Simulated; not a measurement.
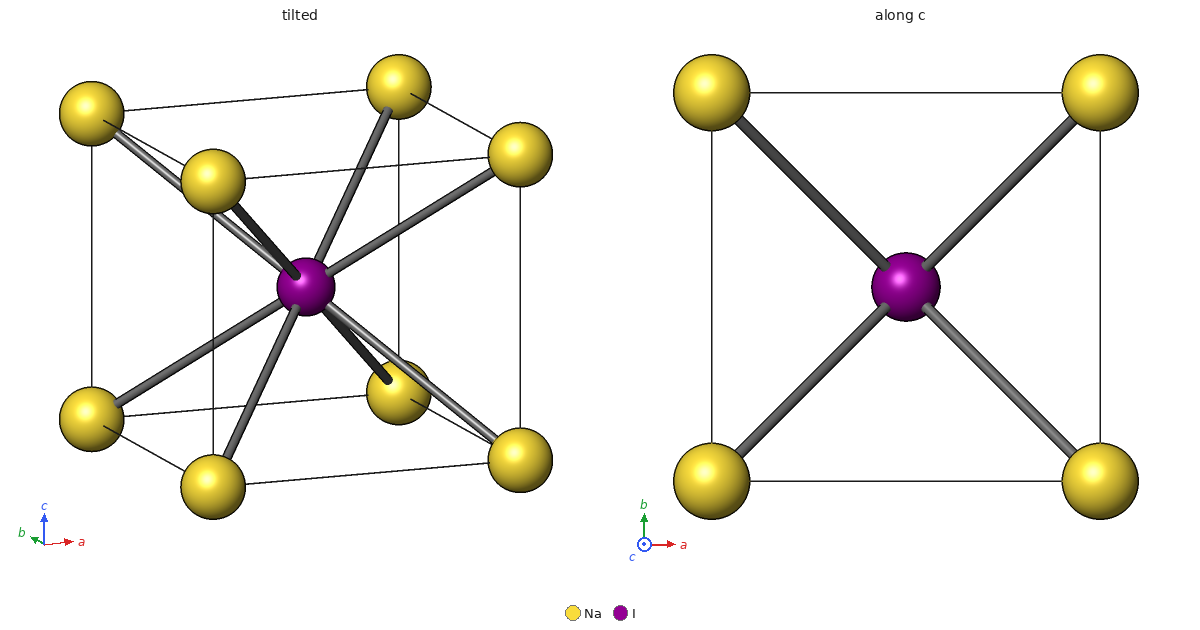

The crystal in a ball-and-stick representation, seen slightly off an axis and along the c axis. The edges of the conventional unit cell are marked.

NaI, space group P4/mmm (No. 123), a = 4.268 Å, b = 4.268 Å, c = 4.049 Å, α = 90.00°, β = 90.00°, γ = 90.00°. Starting structure: a structure type filled with these elements by a generator (whether the compound takes this form wasn't checked). The cell was then strained or its atoms displaced on purpose. The program was used for an electronic-structure calculation on it.

This one geometry was computed with an electronic-structure code (DFT, plane waves, PAW) at three levels of theory: PBE, HSE06 and r2SCAN. It was relaxed with r2SCAN and then strained.

Question: How does the band gap change with the level of theory?

Answer: PBE: a gap of 1.91 eV, indirect; r2SCAN: a gap of 2.62 eV, indirect; HSE06: a gap of 2.83 eV, indirect.

Question: Collect the results in a table.

Answer:
| level | cutoff (eV) | k-mesh of the run's cell | gap (eV) | pressure (GPa) |
| --- | --- | --- | --- | --- |
| PBE | 420 | 6×6×6 | 1.91 | -1.2 |
| HSE06 | 420 | 4×4×4 | 2.83 | -1.3 |
| r2SCAN | 500 | 6×6×6 | 2.62 | -1.5 |

Gaps are taken on the k-mesh, the band path or extra points of each run.

Wall time of the runs with 2 atoms in the input: PBE single point, 2.5 s; r2SCAN single point, 2.5 s; HSE06 single point, 17 s. They ran on 4 threads (processor not recorded). Each time covers all that its run computed. The program was a development build.
